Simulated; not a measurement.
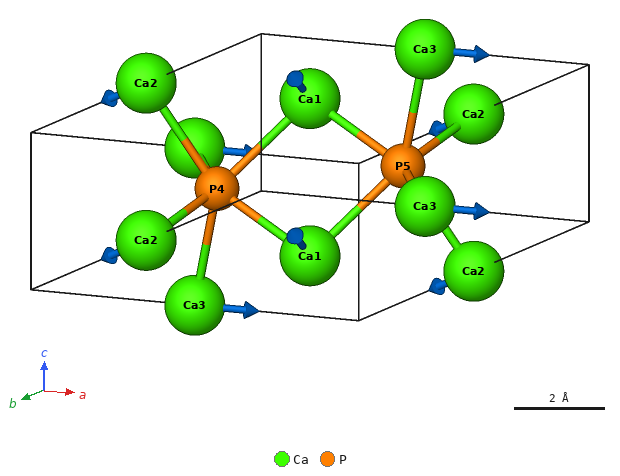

Phonons of solid Ca$_{3}$P$_{2}$ (a generated structure), space group P6/mmm (No. 191), at the zone centre. The optical levels lie at 52, 136 (×2), 161 (×2), 214, 229 (×2), 238 (×2), 249, 252 cm⁻¹. One mode is drawn. The blue arrows are the displacements of the atoms (eigenvector over the root of the mass), of arbitrary overall length and sign. A ball-and-stick model of the cell of the calculation, seen from a free direction.

The calculation used DFT PBE, scalar-relativistic, plane waves, PAW. (plane-wave cutoff 420 eV; k-point mesh 6 × 6 × 10; occupations fermi dirac; smearing width 0.15 eV; no spin polarisation)

The frequencies depend somewhat on the k-mesh and the smearing.

**To which level does it belong?**

The level at 52 cm⁻¹. This is the B₁u mode, the lowest optical level, silent by symmetry (neither infrared- nor Raman-active). The P atoms stay at rest; atoms of one kind move against one another, with no net shift of their sublattice; the Ca–P bond lengths don't change to first order, so for these it is a bending, tilting or sliding motion.

Cost: the PBE phonon run behind this took 6 min on one thread of Arm Neoverse V2, with a peak memory of 1.6 GiB. The command was `dft run input.yaml --threads 1 --pin off --max-ram 2560MiB --backend cpu --events-out ev --progress --plain --runs-dir out`. The host was shared, so the time is rough. The program was a development build.
